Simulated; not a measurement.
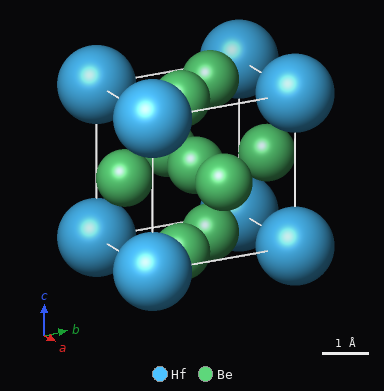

Shown here is a spheres-only view of the crystal, taken slightly off an axis. The edges of the conventional unit cell are marked. Cell: a = 4.53 Å, b = 4.53 Å, c = 3.44 Å, α = 90.00°, β = 90.00°, γ = 120.00°.

The initial geometry was a structure type filled with these elements by a generator (whether the compound takes this form wasn't checked). Earlier steps of the study may have refined or changed the cell and positions. The program was used for an electronic-structure calculation on it.

What structure is drawn here?

Chemical formula HfBe5. The structure has P6/mmm (No. 191) symmetry and a primitive hexagonal lattice. The structure type is CaCu₅ type. One cell contains 1 Hf, 5 Be, 6 atoms in all. The coordination shell of Hf holds 18 Be at about 2.6 to 2.8 Å. Be takes two kinds of site: 2c with six Be and three Hf (about 2.2 Å to Be, 2.6 Å to Hf); 3g with eight Be and four Hf (about 2.2 to 2.3 Å to Be, 2.8 Å to Hf). Not all metal-metal contacts are counted.

Level of theory and settings: unnamed code, DFT PBE, scalar-relativistic, plane waves, PAW, a 420 eV plane-wave basis, a 12×12×12 sampling of the Brillouin zone, Gaussian smearing of 0.1 eV, no spin polarisation.

Predict the gap.

A metal: bands cross the Fermi level.

What are the atomic charges by Bader's partition?

Hf +1.23 e; Be -1.31 to +0.46 e.

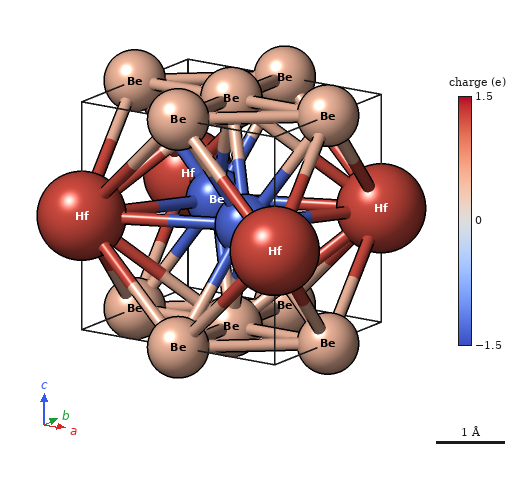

The atoms coloured by those charges. The run's cell of 6 atoms is drawn, so axes and origin can differ from the first picture.

Is the structure relaxed at this level of theory?

Yes. All forces vanish to within 0.01 eV/Å. The pressure is 0.0 GPa, close to zero.

Time and hardware: the PBE single point behind this (6 atoms in its input) took 1.9 min of wall time on one thread of Intel Xeon 6975P-C (Granite Rapids), with a peak memory of 0.57 GiB. Launch command: `dft run input.yaml --threads 1 --pin off --max-ram 2560MiB --backend cpu --events-out ev --progress --plain --runs-dir out`. The host was shared, and the program was a development build.
